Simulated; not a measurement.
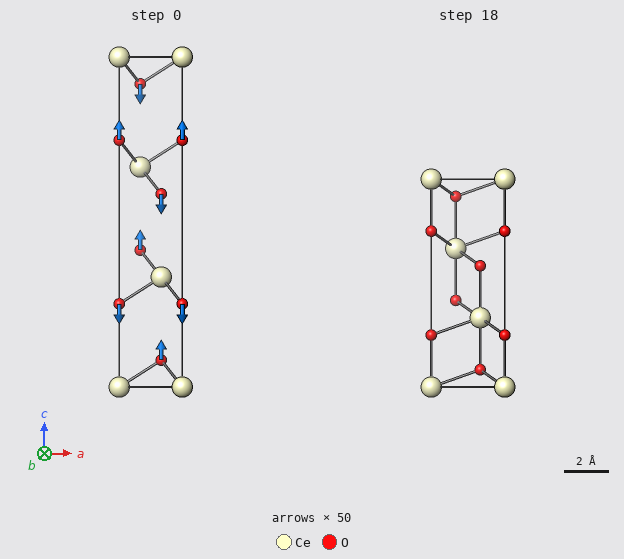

The structure of solid CeO₂ (built on the CdCl2 type) before (left) and after (right) a relaxation, at one scale. The blue arrows give the displacements (the part carried along by the change of the cell is left out), 50 times their true length.

A ball-and-stick model of the conventional cell (3 times the calculation's cell), seen along the b axis. Lengths and directions refer to the drawn axes.

Method: DFT PBE, scalar-relativistic, plane waves, PAW.

The input:
```yaml
crystal:
  lattice:
    - [1.6566517176, 0.9564683151, 5.0086820762]
    - [-1.6566517176, 0.9564683151, 5.0086820762]
    - [0.0, -1.9129366303, 5.0086820762]
  atoms:
    - { symbol: Ce, position: [0.0, 0.0, 0.0] }
    - { symbol: O, position: [0.252, 0.252, 0.252] }
    - { symbol: O, position: [0.748, 0.748, 0.748] }
basis:
  ecutwfc: 420
  ecutrho_ratio: 4
kpoints:
  mp_grid: { grid: [12, 12, 12] }
hamiltonian:
  xc: pbe
scf:
  occupations: { method: gaussian, width: 0.05 }
output:
  forces: true
  stress: true
  eigenvalues: true
relax:
  f_tol: 0.01
  max_steps: 60
  cell: { stress_tol: 0.04 }
```

Launched with:
```bash
dft run input.yaml --threads 2 --pin off --max-ram 2662MiB --backend cpu --events-out ev --progress --plain --runs-dir out
```

**What changed between the two?**

The largest moves relative to the cell, 0.019 Å, are those of O2 and O3. O3 goes along +c. Ce stays in place. The volume changes by −14.3 %, with a = b 3.313 → 3.863 Å (+16.6 %), c 15.026 → 9.467 Å (−37.0 %). Some distances before and after: Ce1–O2 3.787 → 2.367 Å, Ce1–Ce1 3.313 → 3.863 Å, Ce1–O2 (another image) 2.270 → 2.366 Å. New near contacts form, among them: Ce1–O2 (3.79 → 2.37 Å), Ce1–O3 (3.79 → 2.37 Å). Among the angles between lasting bonds that change: O2–Ce1–O3 86.3° → 70.5°, Ce1–O3–Ce1 93.7° → 109.5°, O2–Ce1–O2 93.7° → 109.5°. The space group (tolerance 0.01 Å) goes from R-3m (No. 166) to Fm-3m (No. 225). After 14 accepted moves (18 points after the start) the energy has fallen by 656 meV per atom. Largest force component: 1.9 eV/Å at the start, 0.00012 eV/Å at the end. Pressure: 11.19 GPa at the start and 0.01 GPa at the end. The line search rejected the trial step at point 9 of the run, counted from 0. The SCF was repeated 3 times at an unchanged geometry on a basis and grid sized afresh for the cell, which shifted the energy by 40.3 meV per atom at most. The run took 100 s on 2 threads of Arm Neoverse V2, on a shared host, peak memory 0.48 GiB.

Limits of the set-up: 4f states are treated without a Hubbard U.
